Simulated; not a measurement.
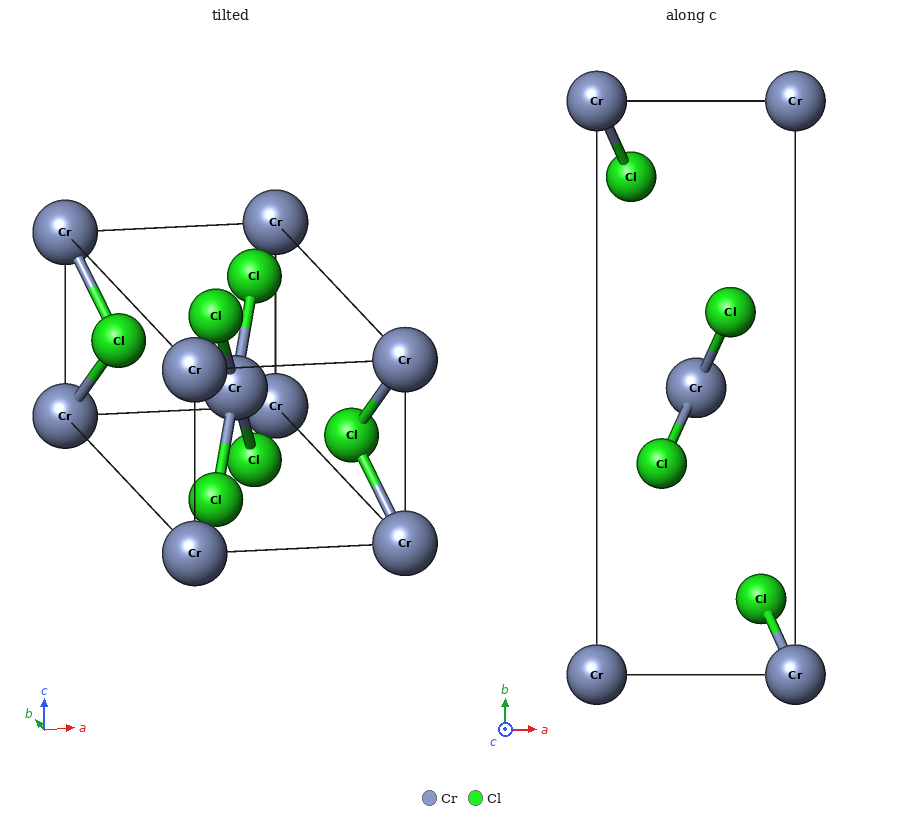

The figure gives a ball-and-stick picture of the atoms, viewed slightly off an axis and along the c axis. Thin lines show the conventional unit cell, with boundary atoms drawn in all their periodic places. Cell: a = 3.80 Å, b = 10.98 Å, c = 3.33 Å, α = 90.00°, β = 90.00°, γ = 90.00°.

The geometry is that of a generated cell, made by putting these elements into a known structure type (the compound may or may not exist in this form), without relaxation. A calculation with the program used it as input.

### State composition, symmetry and coordination.

It has the composition CrCl2. The symmetry is that of Pnnm (No. 58), on a primitive orthorhombic lattice. Counting shared atoms by their share gives 2 Cr, 4 Cl, or 6 atoms. Cr is coordinated by four Cl in a square planar arrangement at about 2.3 Å. Cl sits among two Cr in a bent arrangement at about 2.3 Å. The bonds build CrCl2 chains along [001].

The numbers come from DFT, PAW plane waves, PBE, spin-orbit, using a plane-wave cutoff of 420 eV, k-points about 0.38 Å⁻¹ apart, Fermi-Dirac smearing of 0.011 eV, spinor wavefunctions.

### Which atoms carry magnetic moments in this run, and how do they order?

The state reached is ferromagnetic. Sizes: Cr 3.3 μB; net moment 8.0 μB in the run's cell of 6 atoms.

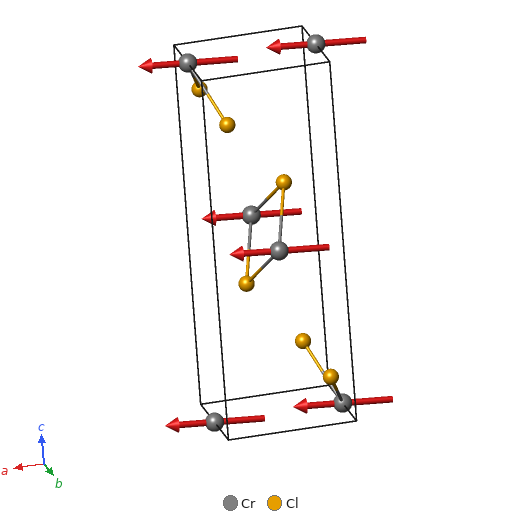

Site moments above 0.25 μB as arrows, small induced ones on non-metal atoms left out (red along the largest or up, blue against, purple across). The run's cell of 6 atoms is drawn, so axes and origin can differ from the first picture.

### Does it come out as a metal, or with a gap?

A semiconductor at this level, with a gap of 1.46 eV on the k-mesh.

### Estimate the Bader charges.

Cr +1.23 e; Cl -0.61 e.

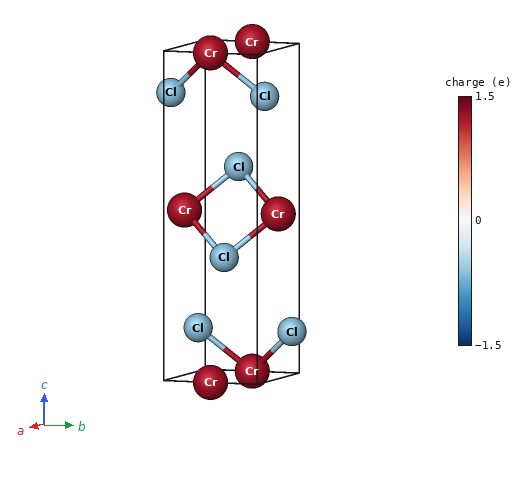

The atoms coloured by those charges. The run's cell of 6 atoms is drawn, so axes and origin can differ from the first picture.

### Can this geometry be taken as optimised?

No. The largest force is 0.41 eV/Å, on Cl. The pressure is 4.3 GPa, so the cell would expand.

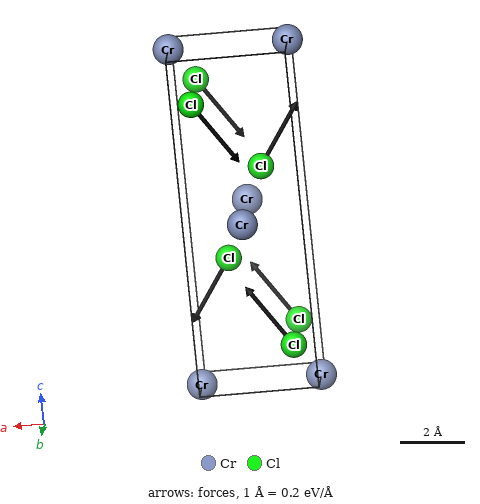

The forces as arrows. The run's cell of 6 atoms is drawn, so axes and origin can differ from the first picture.

The run behind this (6 atoms in its input) took 85 s of wall time on 2 threads (processor not recorded). The program was a development build.
